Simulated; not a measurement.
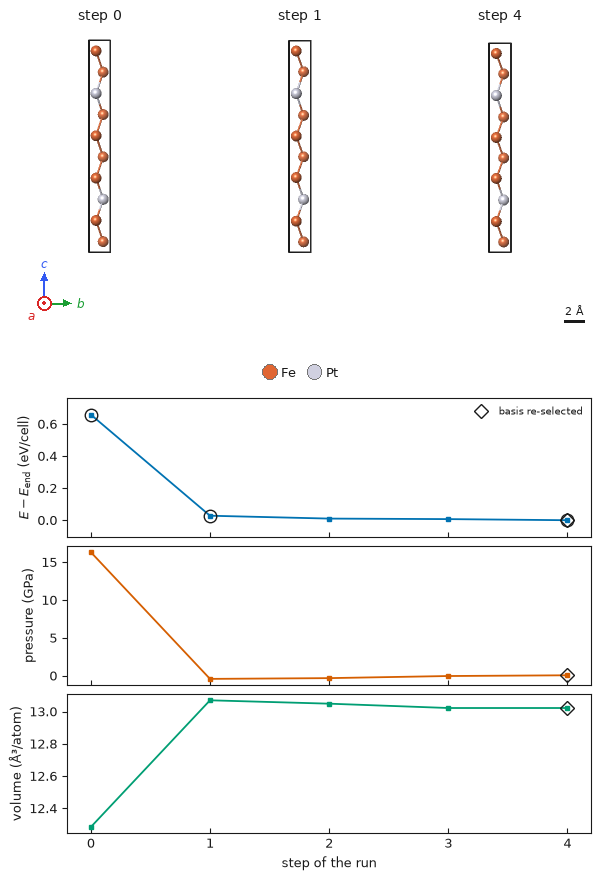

Frames of a relaxation of crystalline Fe₄Pt (a generated structure, set up in P6_3/mmc) (coarse preliminary run), marked on the history of the run. The picture is a ball-and-stick view of the cell of the calculation, seen along the a axis.

All numbers below come from an electronic-structure code, DFT PBE, scalar-relativistic, plane waves, PAW. (plane-wave cutoff 420 eV; k-point mesh 6 × 6 × 1; occupations gaussian; smearing width 0.1 eV; collinear spin; cell and atoms relaxed; force threshold 0.04 eV/Å; at most 70 steps)

What happens along the run?

The largest moves relative to the cell, 0.068 Å, are those of Fe atoms. Pt stays in place. The volume changes by +6.0 %, with a = b 2.540 → 2.633 Å (+3.7 %), c 21.980 → 21.681 Å (−1.4 %). Near-neighbour distances that change, for instance: Pt–Pt 2.540 → 2.633 Å, Fe–Fe 2.540 → 2.633 Å, Fe–Pt 2.642 → 2.704 Å, Fe–Fe 2.642 → 2.610 Å. The space group stays P6_3/mmc (No. 194). The energy falls by 0.658 eV per cell of the calculation in 3 accepted moves (4 points after the start). Largest force component: 0.77 eV/Å at the start, 0.016 eV/Å at the end. Pressure: 16.32 GPa at the start and 0.06 GPa at the end. The SCF was repeated once at an unchanged geometry on a basis and grid sized afresh for the cell, which shifted the energy by 6.9 meV per cell of the calculation at most. Cost: 93 s on 1 thread of Intel(R) Xeon(R) Processor @ 2.70GHz, on a shared host, peak memory 0.61 GiB. Energy changes below include the shifts from bases selected anew. From step 0 to 1: Fe atoms move most (0.07 Å), volume +6.4 %, energy −0.630 eV per cell of the calculation. From step 1 to 4: volume −0.4 %, energy −28.0 meV per cell of the calculation.

Limits of the set-up: the k-point mesh may be coarse for a cell with partly filled bands.
